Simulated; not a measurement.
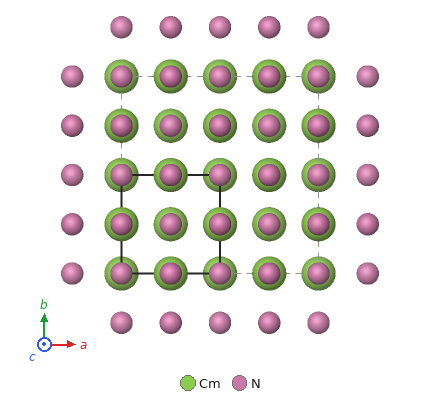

The structure, seen along [001]; the drawing may span several cells.

Structure (in its standard cell), the input geometry of an electronic-structure calculation (not necessarily at equilibrium); the starting structure was generated, so it need not be a known form of this composition:

```
Cm N
1.0
     4.94270    0.00000    0.00000
     0.00000    4.94270    0.00000
     0.00000    0.00000    4.94270
Cm N
4 4
Cartesian
  2.4714 0.0000 0.0000
  2.4714 2.4714 2.4714
  0.0000 0.0000 2.4714
  0.0000 2.4714 0.0000
  0.0000 0.0000 0.0000
  0.0000 2.4714 2.4714
  2.4714 0.0000 2.4714
  2.4714 2.4714 0.0000
```

### What does the kinematic electron diffraction pattern along [001] look like at 120 kV (B = 0.5 Å²)?

The spots form a square net with both shortest vectors at d = 2.47 Å, 90.0° apart. They are 2 0 0 and 0 2 0. The pattern has symmetry 4mm. The lattice centring (F) removes all reflections that break h + k = 2n, h + l = 2n.

Strongest reflections with d > 0.80 Å, one of each family (|F|² from tabulated Gaussian fits of the electron scattering factors, times a small damping for the curvature of the Ewald sphere):

```json
{"hkl": "2 0 0", "d (Å)": "2.471", "I (strongest = 100)": "100"}
{"hkl": "2 2 0", "d (Å)": "1.748", "I (strongest = 100)": "54"}
{"hkl": "4 0 0", "d (Å)": "1.236", "I (strongest = 100)": "24"}
{"hkl": "4 2 0", "d (Å)": "1.105", "I (strongest = 100)": "18"}
{"hkl": "4 4 0", "d (Å)": "0.874", "I (strongest = 100)": "8"}
{"hkl": "6 0 0", "d (Å)": "0.824", "I (strongest = 100)": "7"}
```

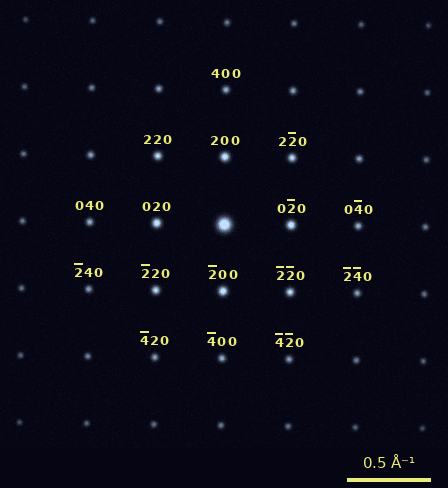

Calculated pattern, seen from the source side with [001] pointing towards the source.

The calculation behind this (2 atoms in its input, 2 SCF iterations) took 2.6 s on 4 threads (processor not recorded). The program was a development build.
